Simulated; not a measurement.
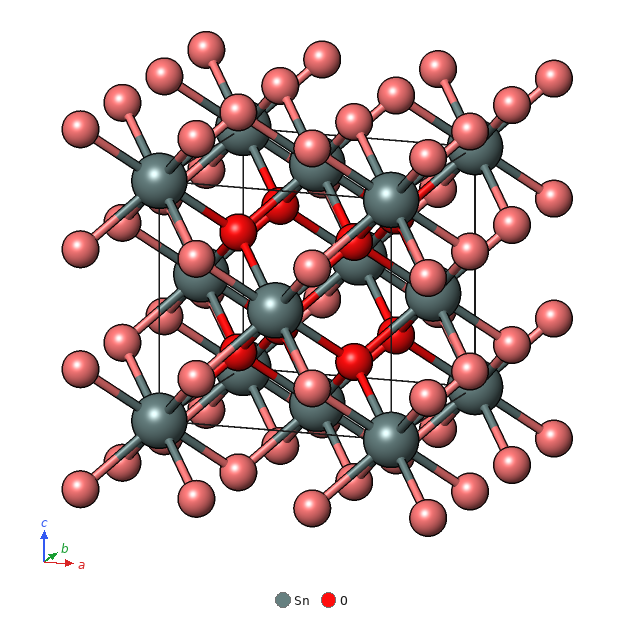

An orthographic ball-and-stick view of the structure, slightly off an axis. Atoms at the boundary of the conventional unit cell (the box) are drawn once for each face, edge or corner they touch. The first bonded neighbours in the surrounding cells are also shown, in fainter colours.

SnO2, fluorite (CaF₂ type), space group Fm-3m (No. 225), a = 5.067 Å, b = 5.067 Å, c = 5.067 Å, α = 90.00°, β = 90.00°, γ = 90.00°. The structure was taken from a structure type filled with these elements by a generator (whether the compound takes this form wasn't checked). Earlier steps of the study may have refined or changed the cell and positions. The program was used for an electronic-structure calculation on it.

This one geometry was computed with an electronic-structure code (DFT, plane waves, PAW) at six levels of theory: PBE with spin-orbit coupling, PBE0, HSE06, dielectric-dependent PBE0 (fraction 1/eps_inf of PBE), r2SCAN and PBE. It was relaxed beforehand with r2SCAN.

> Which level gives the highest pressure at this volume, and what does that say about its equilibrium volume?

Highest: PBE with spin-orbit coupling (9.3 GPa) and PBE (9.3 GPa), which points to the largest equilibrium volume. Lowest, with the smallest volume: PBE0 (-2.8 GPa) and HSE06 (-2.7 GPa). Levels within 0.5 GPa of each other can't be told apart.

> How does the band gap change with the level of theory?

PBE: a gap of 0.29 eV, indirect; PBE with spin-orbit coupling: a gap of 0.29 eV, indirect; r2SCAN: a gap of 0.84 eV, indirect; HSE06: a gap of 1.68 eV, indirect; dielectric-dependent PBE0 (fraction 1/eps_inf of PBE): a gap of 1.74 eV, indirect; PBE0: a gap of 2.37 eV, indirect.

> Collect the results in a table.

| level | cutoff (eV) | k-mesh of the run's cell | gap (eV) | pressure (GPa) |
| --- | --- | --- | --- | --- |
| PBE with spin-orbit coupling | 420 | 8×8×8 | 0.29 | 9.3 |
| PBE0 | 420 | 6×6×6 | 2.37 | -2.8 |
| HSE06 | 420 | 6×6×6 | 1.68 | -2.7 |
| dielectric-dependent PBE0 (fraction 1/eps_inf of PBE) | 420 | 6×6×6 | 1.74 | 0.5 |
| r2SCAN | 500 | 8×8×8 | 0.84 | 0.0 |
| PBE | 420 | 8×8×8 | 0.29 | 9.3 |

Gaps are taken on the k-mesh, the band path or extra points of each run.

Cost: 6 timed runs behind this (inputs of 3 atoms) took 1 to 57 s of wall time each (median 23 s), on 2 threads of Arm Neoverse V1. Among them: PBE band structure, 1 s; r2SCAN single point, 2 s; PBE0 single point, 42 s; HSE06 single point, 43 s. Launch command: `dft run input.yaml --threads 2 --pin off --max-ram 2211MiB --backend cpu --events-out ev --progress --plain --runs-dir out`. Each time covers all that its run computed. The hosts were shared, so the times are rough. The program was a development build.
